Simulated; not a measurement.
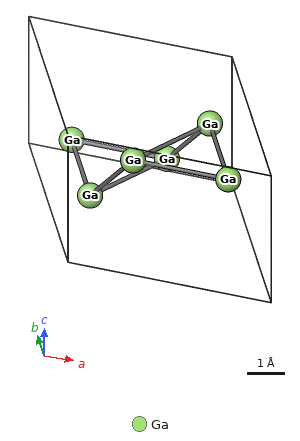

Normal modes of solid Ga (a generated structure), space group P6₃/mmc (No. 194), at the zone centre. The picture is a ball-and-stick view of the cell of the calculation, seen from a free direction.

Method: DFT PBE, scalar-relativistic, plane waves, PAW. Set-up: plane-wave cutoff 420 eV; k-point mesh 6 × 6 × 10; occupations fermi dirac; smearing width 0.15 eV; no spin polarisation.

The frequencies depend somewhat on the k-mesh and the smearing.

Which optical modes does it have, at what frequencies, and is it stable there?

The calculation's cell holds 6 atoms, so there are 15 optical modes, in 10 levels. The optical modes span A₂g + 2E₂g + E₁g + B₁u + E₁u + E₂u + B₂u + B₁g + A₁g. One level is unstable (imaginary frequency).

| level | symmetry | frequency (cm⁻¹) | activity |
| --- | --- | --- | --- |
| 1 | A₂g | 28i | silent |
| 2 | E₂g | 60 | Raman-active |
| 3 | E₁g | 66 | Raman-active |
| 4 | B₁u | 97 | silent |
| 5 | E₂g | 125 | Raman-active |
| 6 | E₁u | 129 | infrared-active |
| 7 | E₂u | 136 | silent |
| 8 | B₂u | 155 | silent |
| 9 | B₁g | 166 | silent |
| 10 | A₁g | 191 | Raman-active |

In this calculation the crystal has no gap, so free carriers would screen its infrared response.

The displacement patterns (one member of each degenerate set), 6 of the levels:

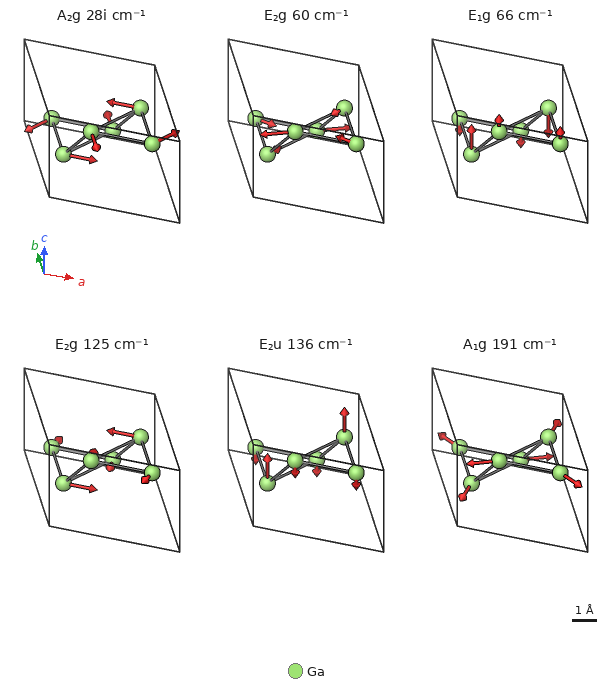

The PBE phonon run behind this needed 7.4 min of wall time on one thread of Arm Neoverse V1, with a peak memory of 1.7 GiB. Launch command: `dft run input.yaml --threads 1 --pin off --max-ram 2560MiB --backend cpu --events-out ev --progress --plain --runs-dir out`. The host was shared, and the program was a development build.
